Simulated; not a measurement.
# InGa3N4: what the fields show

Input file:

```
crystal:
  lattice:
    - [4.67902948, 0.0, 0.0]
    - [0.0, 4.67902948, 0.0]
    - [0.0, 0.0, 4.67902948]
  atoms:
    - { symbol: In, position: [0.5, 0.5, 0.5] }
    - { symbol: Ga, position: [0.5, 0.0, 0.0] }
    - { symbol: Ga, position: [0.0, 0.5, 0.0] }
    - { symbol: Ga, position: [0.0, 0.0, 0.5] }
    - { symbol: "N", position: [0.0, 0.5, 0.5] }
    - { symbol: "N", position: [0.5, 0.0, 0.5] }
    - { symbol: "N", position: [0.5, 0.5, 0.0] }
    - { symbol: "N", position: [0.0, 0.0, 0.0] }
kpoints:
  mp_grid: { grid: [4, 4, 4] }
hamiltonian:
  xc: pbesol
scf:
  occupations: { method: fermi_dirac, width: 0.03 }
relax:
  f_tol: 0.01
  cell: {}
  max_steps: 120
output:
  write_density: true
  write_potential: true
  elf: true
  volumetric_format: npy
```

Run with:

```sh
dft run input.yaml --threads 4 --pin off --max-ram 4608MiB --backend cpu --events-out ev --progress --plain --runs-dir out
```

Below, planes, directions and counts refer to the conventional cell (a = 4.36 Å, b = 4.36 Å, c = 4.36 Å, α = 90.00°, β = 90.00°, γ = 90.00°).

The fields are those of the run's last geometry, not of the input's.

Space group Pm-3m; a cell that goes back to a database of computed crystals (as listed there, or changed since), not necessarily the ambient phase; started from the BaSr3O4-221 prototype, which need not be the ambient phase.

Computed with DFT, PBEsol, plane waves, PAW.

In a PAW calculation such maps are meaningful between the atoms, not at the nuclei.

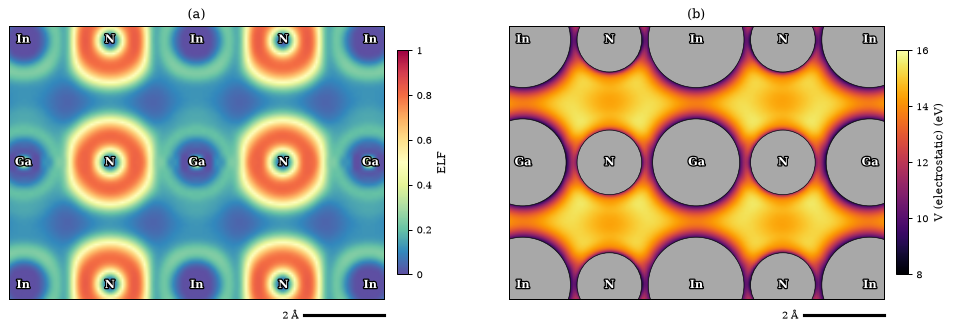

Figure 1. (a) ELF; (b) electrostatic potential (local pseudopotential plus Hartree) felt by an electron on the (101) plane of the conventional cell. Grey discs cover the atomic cores in the potential map.

Q: Describe what can be read from this map.

A: The plane passes through In, Ga and N nuclei. Ga–N (2.18 Å): the ELF peaks at about 0.80 in the valence shell of N, 0.6 Å from its nucleus, and is about 0.35 at the midpoint. In–N (2.18 Å): the ELF peaks at about 0.85 in the valence shell of N, 0.6 Å from its nucleus, and is about 0.20 at the midpoint: no localised pair shows between them. Outside the cores the potential energy rises away from the atoms and is highest about 1.3 Å from the nearest atoms; its zero is arbitrary.

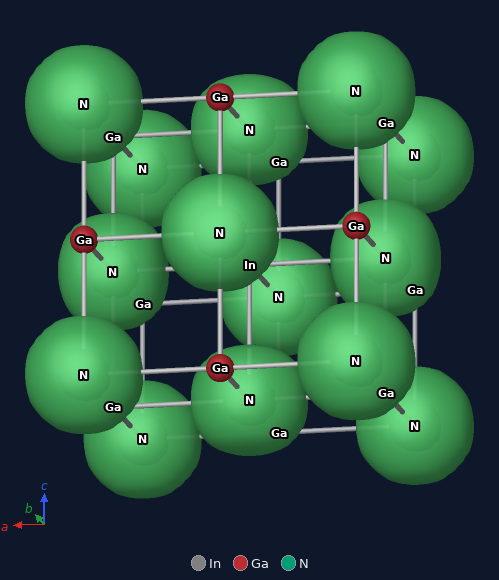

Figure 2. Isosurface of the ELF at 0.65 (green), seen at an oblique angle. Core shells and regions of very low density are left out. Sticks mark near contacts.

Q: What do the ELF domains correspond to?

A: The surface consists of four regions wrapped around N (the valence shell of each), counted in one cell of 8 atoms. Any copies at cell faces, edges or corners count once.

Run time: the PBEsol relaxation behind this (8 atoms in its input) needed 8.2 s (wall time) on 4 threads of Arm Neoverse V1, with a peak memory of 0.47 GiB. The host was shared with other jobs. The program was a development build.
